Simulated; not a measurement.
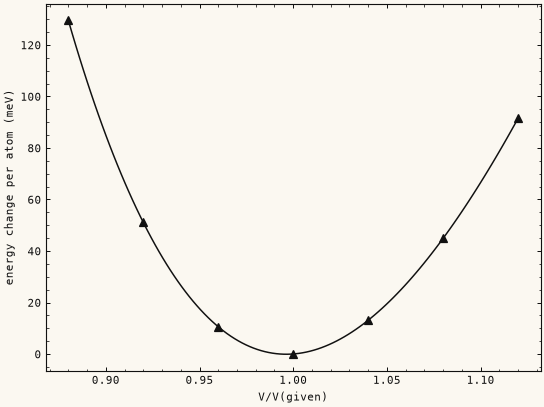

The picture above shows the energy change per atom against V/V(given).

Method: plane-wave DFT, scalar-relativistic PAW made under PBE with cores redone for the functional, no dispersion; the given relaxed cell is scaled uniformly, energy at zero smearing counts from the unscaled cell, pressure at the given Fermi-Dirac smearing is positive in compression. Level: PBEsol, no spin polarisation.

Question: For which of these solids was it computed?
A. Ni, Im-3m (No. 229), 10.4 Å³/atom
B. Ba, Fd-3m (No. 227), 50.9 Å³/atom
C. Y, P6_3/mmc (No. 194), 31.0 Å³/atom

Answer: A, Ni: energy change per atom from 0 meV to 130 meV, V0 10.38 Å³/atom, B0 231 GPa. The others give: Y, energy change per atom from 0.00 meV to 63.41 meV, V0 30.81 Å³/atom, B0 41.7 GPa; Ba, energy change per atom from 0.00 meV to 43.44 meV, V0 50.7 Å³/atom, B0 14.6 GPa.

For Ni, limits of the calculation: held non-magnetic: a magnetic state may lie lower.

Timing: 21 timed runs behind this (PBEsol equation of state) needed 0.57 to 6.1 s of wall time each (median 1.2 s), on 2 threads (processor not recorded). The program was a development build.
